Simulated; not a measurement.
# S: what the fields show

```
CELL_PARAMETERS angstrom
13.45273 0.00000 0.00000
-6.72636 11.65040 0.00000
0.00000 0.00000 6.34065
ATOMIC_POSITIONS crystal
S 0.48795 0.78562 0.09639
S 0.15461 0.11896 0.42972
S 0.82128 0.45229 0.76305
S 0.21438 0.70232 0.09639
S 0.88104 0.03566 0.42972
S 0.54771 0.36899 0.76305
S 0.29768 0.51205 0.09639
S 0.96434 0.84539 0.42972
S 0.63101 0.17872 0.76305
S 0.17872 0.54771 0.23695
S 0.84539 0.88104 0.57028
S 0.51205 0.21438 0.90361
S 0.45229 0.63101 0.23695
S 0.11896 0.96434 0.57028
S 0.78562 0.29768 0.90361
S 0.36899 0.82128 0.23695
S 0.03566 0.15461 0.57028
S 0.70232 0.48795 0.90361
```

Space group R-3; set up as S, rhombohedral S6.

Theory: DFT, revPBE, plane waves (420 eV) with PAW, scalar-relativistic.

In a PAW calculation such maps are meaningful between the atoms, not at the nuclei.

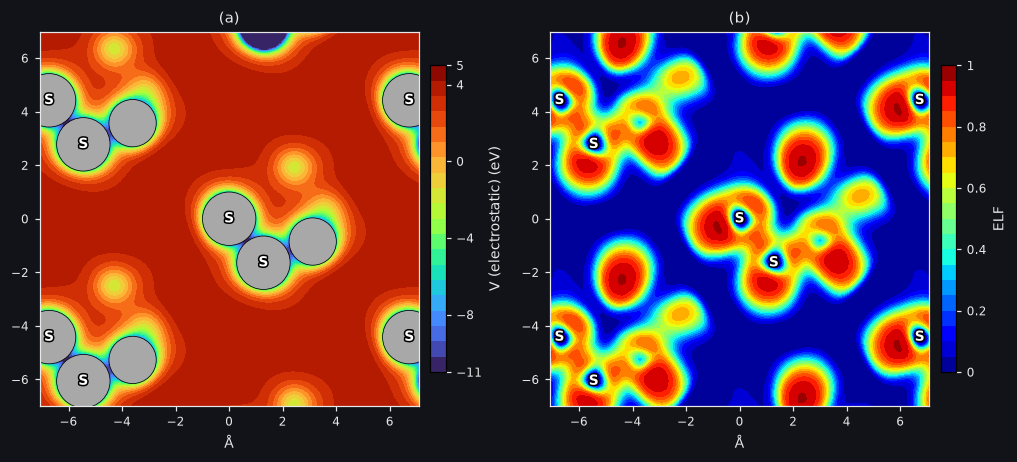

Figure 1. (a) electrostatic potential energy of an electron; (b) ELF on the (101) plane of the conventional cell. Grey discs cover the atomic cores in the potential map.

What do the fields say about this system?

Answer. Atoms in the plane: S. Atoms just off the plane (S, 0.5 Å away) can leave unmarked features too. S–S (2.09 Å): the ELF peaks at about 0.80 between the atoms (a covalent bond). The ELF also peaks beside S, away from the bonds: lone-pair regions. Outside the cores the potential energy rises away from the atoms and is highest about 2.0 Å from the nearest atoms; its zero is arbitrary.

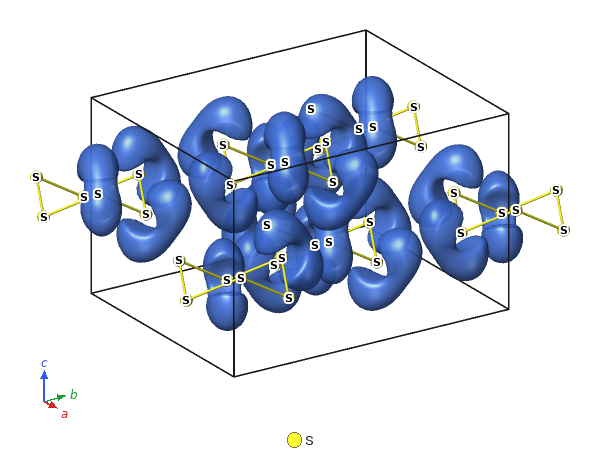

Figure 2. Isosurface of the electron localisation function at 0.85 (blue), seen slightly off an axis. Only the valence region is drawn (cores and ρ < 0.01 e/Å³ removed). Sticks mark near contacts.

Identify the bonds, lone pairs and shells in this picture.

Answer. At this value the surface marks out 18 lobes on S, pointing away from the bonds (lone pairs, which may merge into one lobe), counted in one cell of 18 atoms. Regions shared between cells count once.

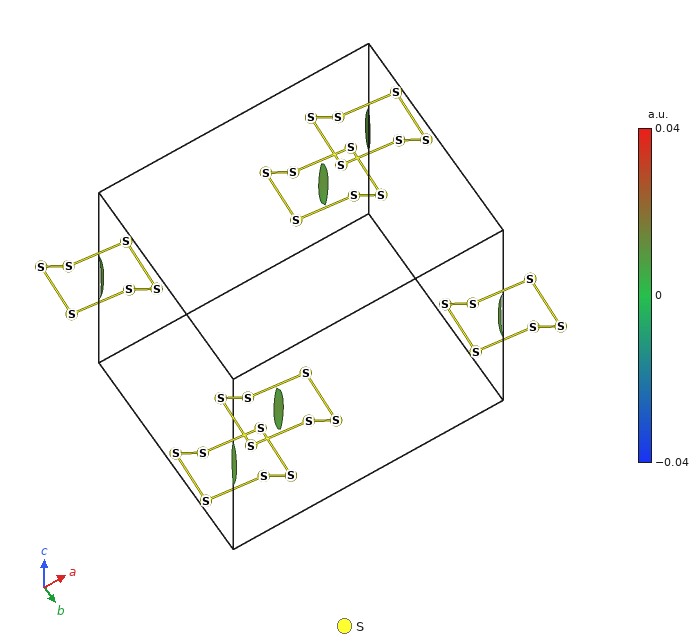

Figure 3. Non-covalent interaction (NCI) plot: the surface where the reduced density gradient is 0.4, for densities under 0.05 a.u., coloured by sign(λ₂)ρ; seen at an oblique angle.

What holds or crowds the atoms apart from the covalent bonds?

Answer. Between S on one side and S on the other: a weak contact (green) (×3).

Metal or insulator at this level of theory?

Answer. It is gapped, with a Kohn–Sham gap of 2.7 eV at the computed k-points (the band edges may lie off the mesh, which would make the gap smaller).

The run behind this (6 atoms in its input) needed 15 s on 2 threads (processor not recorded). The program was a development build.
